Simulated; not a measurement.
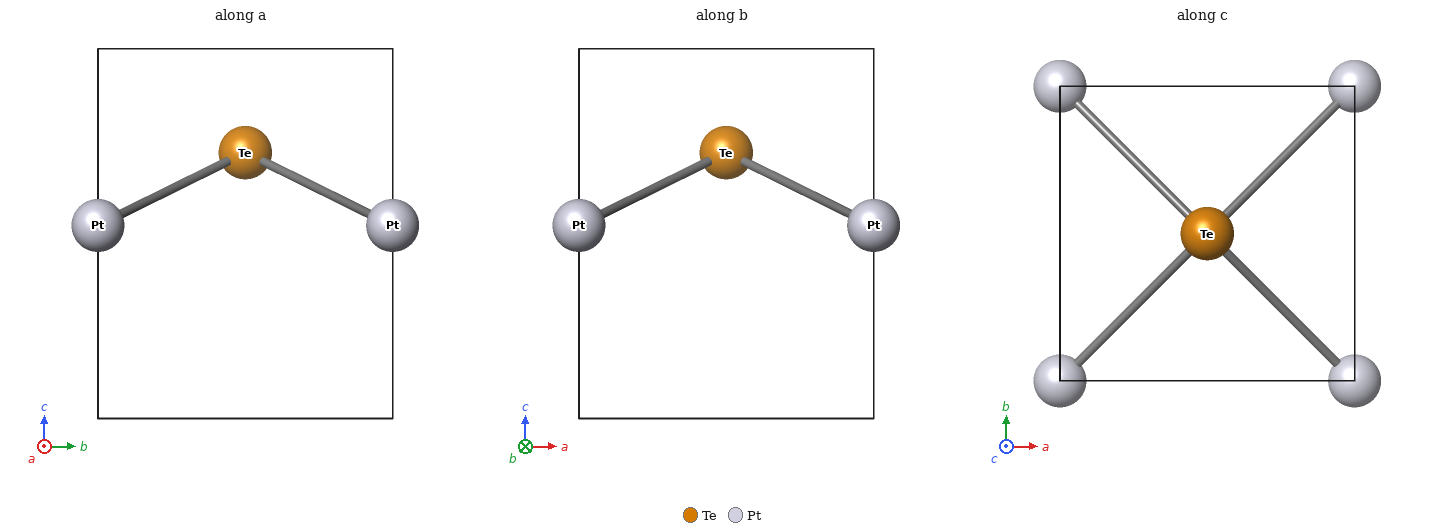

An orthographic ball-and-stick view of the structure, along the a axis, along the b axis and along the c axis. The box is the conventional unit cell; atoms on or close to its faces, edges and corners are drawn wherever they repeat.

Lattice parameters: a = 3.571 Å, b = 3.571 Å, c = 4.482 Å, α = 90.00°, β = 90.00°, γ = 90.00°. Put a along x and b in the xy plane.

Question: Give the structure in the form of a POSCAR file, with free fractional coordinates to two decimals.

Answer:
```
Te Pt
1.0
     3.571    0.000    0.000
     0.000    3.571    0.000
     0.000    0.000    4.482
Te Pt
1 1
Direct
  0.50 0.50 0.72
  0.00 0.00 0.52
```

Provenance: a random cell made by a generator, so it need not be a real form of the compound. Earlier steps of the study, as a rule a relaxation of our own, may have changed the cell and positions, so they can lie some per cent off the listed ones. It went into a calculation with the program.

The PBE single point behind this (2 atoms in its input) took 2 min (wall time) on one thread of Arm Neoverse V1, with a peak memory of 0.69 GiB. The host was shared with other jobs. The program was a development build.
